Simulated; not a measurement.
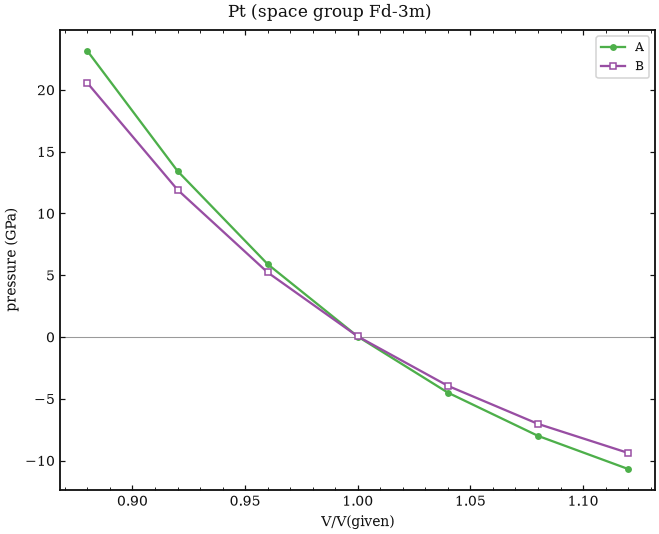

The plot gives the computed pressure against V/V(given), with one curve for each functional, for Pt (space group Fd-3m). The labels are replaced by letters. In alphabetical order the cases are: PBE; r2SCAN.

How it was computed, with an electronic-structure code: plane-wave DFT, scalar-relativistic PAW made under PBE with cores redone for the functional, no dispersion; the given relaxed cell is scaled uniformly, energy at zero smearing counts from the unscaled cell, pressure at the given Fermi-Dirac smearing is positive in compression. All runs: no spin polarisation.

| setting | value |
| --- | --- |
| smearing width | 0.1 eV |
| k mesh | 11×11×11 |

Q: Which letter stands for which functional?

A: A: r2SCAN; B: PBE.

Cost: 14 timed runs behind this (inputs of 2 atoms) took 2.8 to 15 s of wall time each (median 6.8 s), on one thread of Intel Xeon Platinum 8259CL (Skylake/Cascade Lake). The hosts were shared, and the program was a development build.
